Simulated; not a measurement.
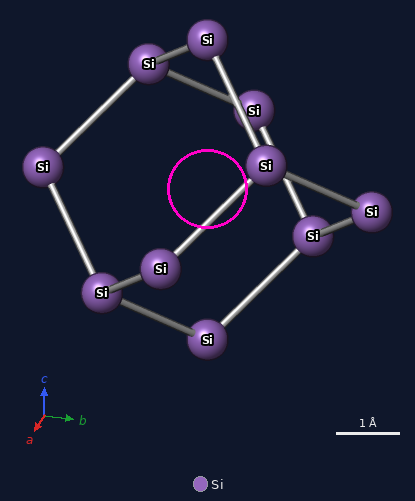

Perfect Si. The picture is a ball-and-stick view of the atoms within 3.8 Å of one point, seen from a free direction.

These are results of an electronic-structure code, DFT, PBEsol, PAW, plane waves, not measurements. Settings: plane-wave cutoff 420 eV; k-point mesh 1 × 1 × 1; mesh shifted by (0.25, 0.25, 0.25); collinear spin. Fermi-Dirac smearing of 0.01 eV. A uniform background neutralises the charged cell. The axes drawn are those of the host's conventional cell.

An extra cobalt atom is put between the host's atoms (an interstitial) at the ringed place, in charge state +2. The supercell has 64 sites, and the atoms are relaxed at the host's cell.

### Predict the relaxed surroundings of the defect.

The Co atom starts at a place that has, in the undisturbed host, about 10 Si at 2.35 to 2.72 Å around it and ends with 10 Si at 2.38 to 2.75 Å. Of the host's atoms, a silicon atom moves furthest from its site, by 0.07 Å. The cell's net moment is 2.99 μB.

The relaxed defect, seen from the same direction:

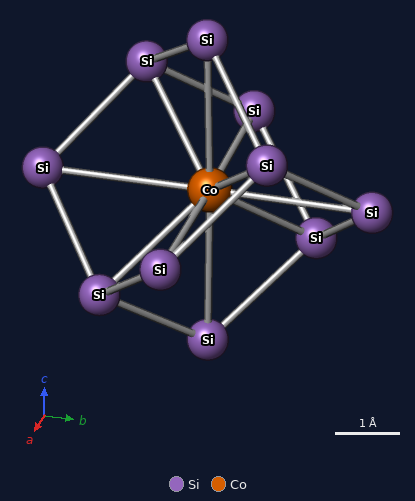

Limits of the set-up: the cell is charged, on a uniform background, and energies carry no finite-size correction.

Cost: the PBEsol relaxation behind this (65 atoms in its input) took 84 s of wall time on 7 threads of Arm Neoverse V2. The machine was shared with other jobs. The program was a development build.
